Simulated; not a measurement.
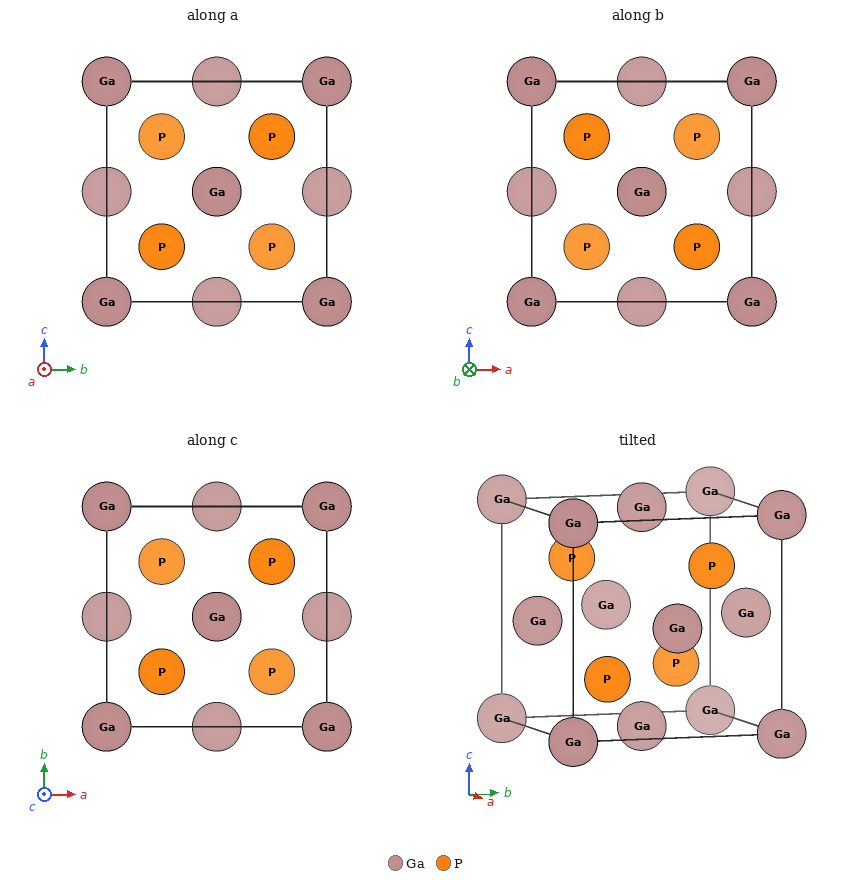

The figure gives a spheres-only picture of the atoms, viewed along the a axis, along the b axis, along the c axis and slightly off an axis. The parallelepiped is the conventional unit cell.

Lattice parameters: a = 5.3915 Å, b = 5.3915 Å, c = 5.3915 Å, α = 90.000°, β = 90.000°, γ = 90.000°.

> Set out the cell and atoms as a CIF in P1 with every atom of the cell.

```cif
data_structure
_symmetry_space_group_name_H-M 'P 1'
_symmetry_Int_Tables_number 1
_cell_length_a 5.3915
_cell_length_b 5.3915
_cell_length_c 5.3915
_cell_angle_alpha 90.000
_cell_angle_beta 90.000
_cell_angle_gamma 90.000
_cell_volume 156.72
loop_
_atom_site_label
_atom_site_type_symbol
_atom_site_fract_x
_atom_site_fract_y
_atom_site_fract_z
_atom_site_occupancy
Ga1 Ga 0.0000 0.0000 0.0000 1
P1 P 0.2500 0.2500 0.7500 1
Ga2 Ga 0.0000 0.5000 0.5000 1
P2 P 0.2500 0.7500 0.2500 1
Ga3 Ga 0.5000 0.0000 0.5000 1
P3 P 0.7500 0.2500 0.2500 1
Ga4 Ga 0.5000 0.5000 0.0000 1
P4 P 0.7500 0.7500 0.7500 1
```

Starting structure: a structure type filled with these elements by a generator (whether the compound takes this form wasn't checked). This is the structure after a relaxation with the program, DFT, LDA, plane waves, PAW.

The LDA relaxation behind this (2 atoms in its input) took 3 s of wall time on 4 threads of Intel Xeon Platinum 8488C (Sapphire Rapids), with a peak memory of 0.46 GiB. The command was `dft run input.yaml --threads 4 --pin off --max-ram 7372MiB --backend cpu --events-out ev --progress --plain --runs-dir out`. The host was shared, and the program was a development build.
